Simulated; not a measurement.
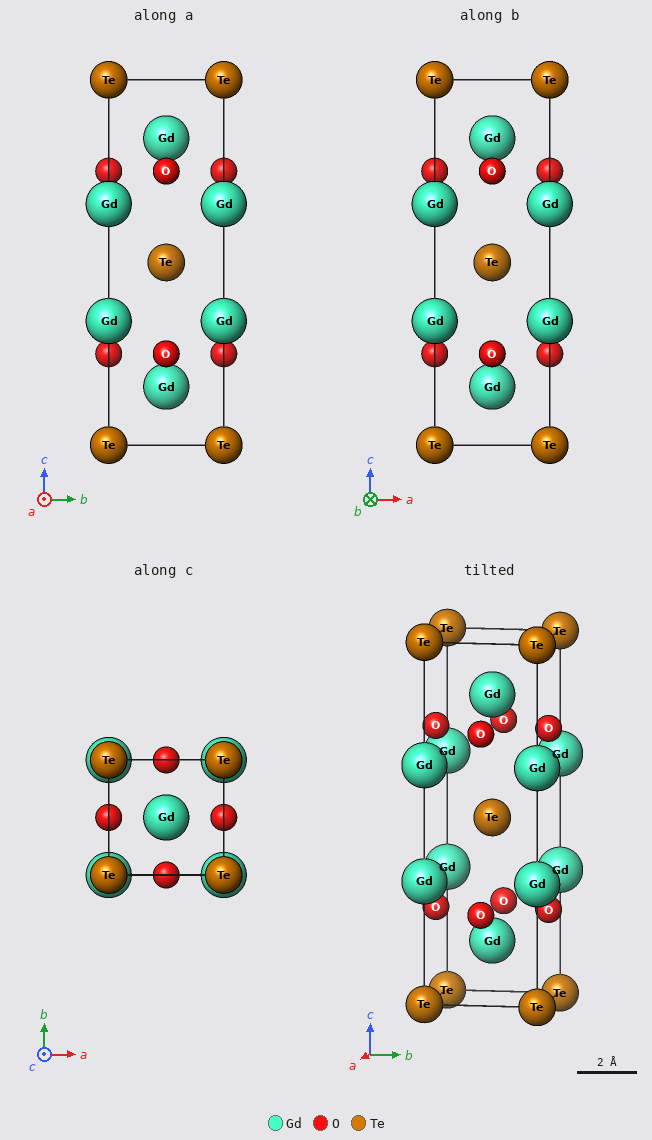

Drawn in the spheres-only manner and seen along the a axis, along the b axis, along the c axis and slightly off an axis. Atoms at the boundary of the conventional unit cell (the box) are drawn once for each face, edge or corner they touch.

Lattice parameters: a = 3.9668 Å, b = 3.9668 Å, c = 12.5959 Å, α = 90.000°, β = 90.000°, γ = 90.000°.

Reconstruct the structure as a CIF with its space group and independent sites, with free fractional coordinates to two decimals.

```cif
data_structure
_symmetry_space_group_name_H-M 'I 4/m m m'
_symmetry_Int_Tables_number 139
_cell_length_a 3.9668
_cell_length_b 3.9668
_cell_length_c 12.5959
_cell_angle_alpha 90.000
_cell_angle_beta 90.000
_cell_angle_gamma 90.000
_cell_volume 198.20
loop_
_atom_site_label
_atom_site_type_symbol
_atom_site_symmetry_multiplicity
_atom_site_Wyckoff_symbol
_atom_site_fract_x
_atom_site_fract_y
_atom_site_fract_z
_atom_site_occupancy
Gd1 Gd 4 e 0.00 0.00 0.34 1
O1 O 4 d 0.00 0.50 0.25 1
Te1 Te 2 a 0.00 0.00 0.00 1
```

The structure was taken from a structure type known for this compound. It was relaxed at fixed volume with the program, DFT PBE+U, scalar-relativistic, plane waves, PAW.

The PBE+U fixed-volume relaxation behind this (5 atoms in its input) took 55 s on 4 threads of Arm Neoverse V1, with a peak memory of 0.94 GiB. Command: `dft run input.yaml --threads 4 --pin off --max-ram 8192MiB --backend cpu --events-out ev --progress --plain --runs-dir out`. The host was shared, and the program was a development build.
